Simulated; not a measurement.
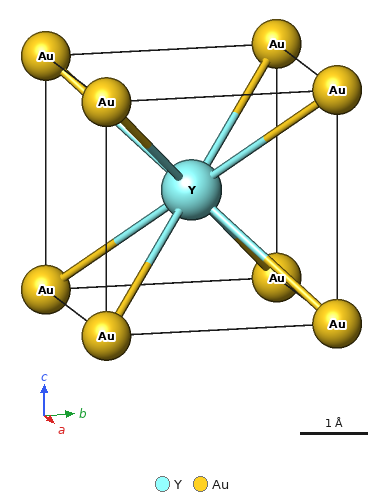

Phonons of crystalline YAu (a generated structure), at the zone centre. The picture is a ball-and-stick view of the cell of the calculation, seen slightly off an axis.

All numbers below come from an electronic-structure code, DFT PBE, scalar-relativistic, plane waves, PAW.

The input:
```yaml
crystal:
  lattice:
    - [3.6062555008, 0.0, 0.0]
    - [0.0, 3.6062555008, 0.0]
    - [0.0, 0.0, 3.6062555008]
  atoms:
    - { symbol: "Y", position: [0.5, 0.5, 0.5] }
    - { symbol: Au, position: [0.0, 0.0, 0.0] }
basis:
  ecutwfc: 420
kpoints:
  mp_grid: { grid: [16, 16, 16] }
hamiltonian:
  xc: pbe
scf:
  occupations: { method: fermi_dirac, width: 0.15 }
output:
  eigenvalues: true
phonons:
  method: dfpt
  eigenvectors: true
```

Launched with:
```bash
dft run input.yaml --threads 1 --pin off --max-ram 2048MiB --backend cpu --events-out ev --progress --plain --runs-dir out
```

The frequencies depend somewhat on the k-mesh and the smearing.

Question: Give the spectrum at this point.

Answer: The calculation's cell holds 2 atoms, so there are 3 optical modes, in 1 level. The optical modes span T₁u. No level is unstable.

```json
{"level": "1", "symmetry": "T₁u", "frequency (cm⁻¹)": "97", "activity": "infrared-active"}
```

In this calculation the crystal has no gap, so free carriers would screen its infrared response.

The modes drawn as arrows (one member of each degenerate set):

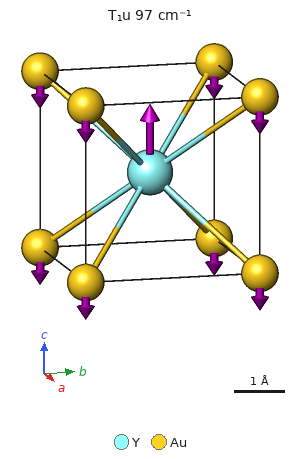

Time and hardware: the PBE phonon run behind this took 94 s of wall time on one thread of Arm Neoverse V2, with a peak memory of 1.2 GiB. The host was shared, and the program was a development build.
